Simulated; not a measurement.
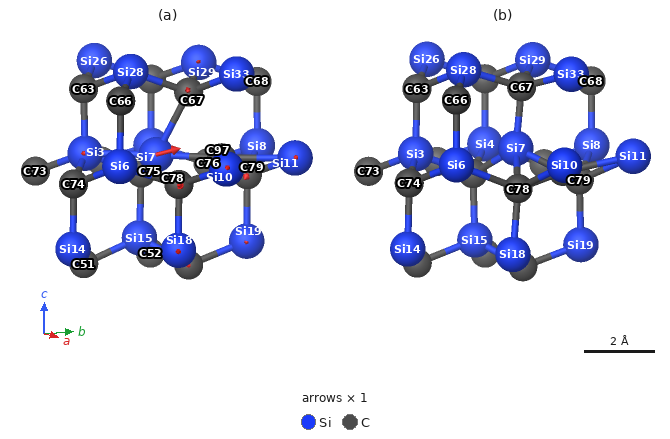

The structure of a defect cell of composition Si48C49 (cell charge +2) before (left) and after (right) a relaxation, at one scale. The red arrows give the displacements, at their true length.

A ball-and-stick model of the atoms within 4.2 Å of the atom that moves most (axes of the cell of the calculation (origin shifted)), seen slightly off an axis.

All numbers below come from DFT, PBEsol, PAW, plane waves. Settings: plane-wave cutoff 420 eV; k-point mesh 1 × 1 × 1; mesh shifted by (0.25, 0.25, 0.25); collinear spin; atoms relaxed in a fixed cell; force threshold 0.03 eV/Å; at most 80 steps.

> Summarise the run.

The atom that moves furthest is a Si atom (0.76 Å along [2 2 1]). By element the largest moves are Si 0.76 Å, C 0.66 Å. The lattice vectors keep their values. Near-neighbour distances that change, for instance: Si–Si 2.041 → 2.893 Å, C–Si 1.040 → 1.797 Å, C–C 2.114 → 2.793 Å, Si–Si 3.724 → 3.074 Å. New near contacts form, among them: C–C (1.93 → 1.52 Å), C–Si (2.49 → 2.01 Å). Near contacts open, among them: Si–Si (2.04 → 2.89 Å). Among the angles between lasting bonds that change: C–Si–C 61.2° → 100.0°, Si–C–Si 159.5° → 122.4°, Si–C–C 101.8° → 75.1°. Over 13 geometry steps the energy falls by 28.942 eV per cell of the calculation. The largest force component goes from 97 to 0.026 eV/Å. The program noted that the starting moments weren't kept.

Limits of the set-up: the cell is charged, on a uniform background, and energies carry no finite-size correction.

The run behind this (97 atoms in its input, 3 SCF iterations) needed 13 s (wall time) on one NVIDIA GB200 GPU, with 8 threads of Arm Neoverse V2. Command: `dft run in.yaml --threads 8 --pin off --max-ram 118750MiB --runs-dir r --events-out ev --progress --plain --backend cuda --devices 0, --max-vram 170GiB`. The host was shared with other jobs. The program was a development build.
